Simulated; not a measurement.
Given this structure, the geometry relaxed with DFT PBE, scalar-relativistic, plane waves, PAW; the starting structure was generated, so it need not be a known form of this composition, written in its standard cell:

Space group I4/mmm (No. 139). a = 2.967 Å, b = 2.967 Å, c = 12.040 Å, α = 90.00°, β = 90.00°, γ = 90.00°
| atom | site | symmetry | x | y | z |
| --- | --- | --- | --- | --- | --- |
| As | 4e | 4mm | 0.0000 | 0.0000 | 0.3681 |
| Ru | 2a | 4/mmm | 0.0000 | 0.0000 | 0.0000 |

What does the kinematic electron diffraction pattern along [101] look like at 300 kV (B = 0.5 Å²)?

Answer. The spots form a rectangular net whose two shortest vectors correspond to d = 2.88 Å and 1.48 Å, 90.0° apart. They are 1 0 -1 (weak) and 0 2 0. The pattern has symmetry 2mm. The lattice centring (I) removes all reflections that break h + k + l = 2n; reflections such as 1 -2 -1, 1 2 -1 are allowed by the space group alone, but for these atoms absent or too weak to see.

Strongest reflections with d > 0.80 Å, one of each family (|F|² from tabulated Gaussian fits of the electron scattering factors, times a small damping for the curvature of the Ewald sphere):

```json
{"hkl": "0 2 0", "d (Å)": "1.484", "I (strongest = 100)": "100"}
{"hkl": "3 0 -3", "d (Å)": "0.960", "I (strongest = 100)": "23"}
{"hkl": "3 2 -3", "d (Å)": "0.806", "I (strongest = 100)": "13"}
{"hkl": "2 0 -2", "d (Å)": "1.440", "I (strongest = 100)": "12"}
{"hkl": "2 2 -2", "d (Å)": "1.033", "I (strongest = 100)": "5"}
{"hkl": "1 0 -1", "d (Å)": "2.881", "I (strongest = 100)": "0"}
```

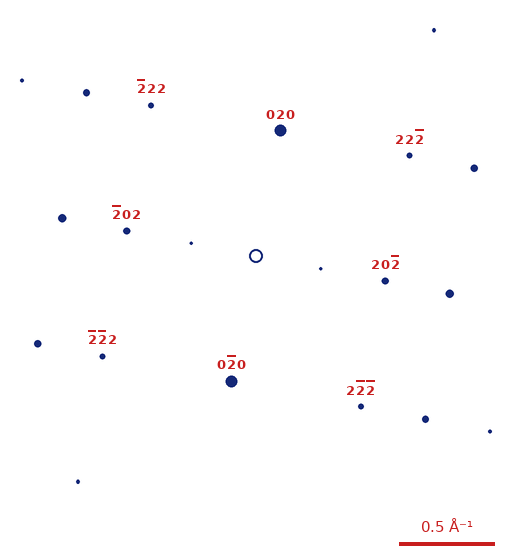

Calculated pattern, seen from the source side with [101] pointing towards the source.

Cost: the PBE cell relaxation behind this (3 atoms in its input) took 2.5 min of wall time on one thread (processor not recorded). Command: `dft run input.yaml --threads 1 --pin off --max-ram 2560MiB --backend cpu --events-out ev --progress --plain --runs-dir out`. The program was a development build.
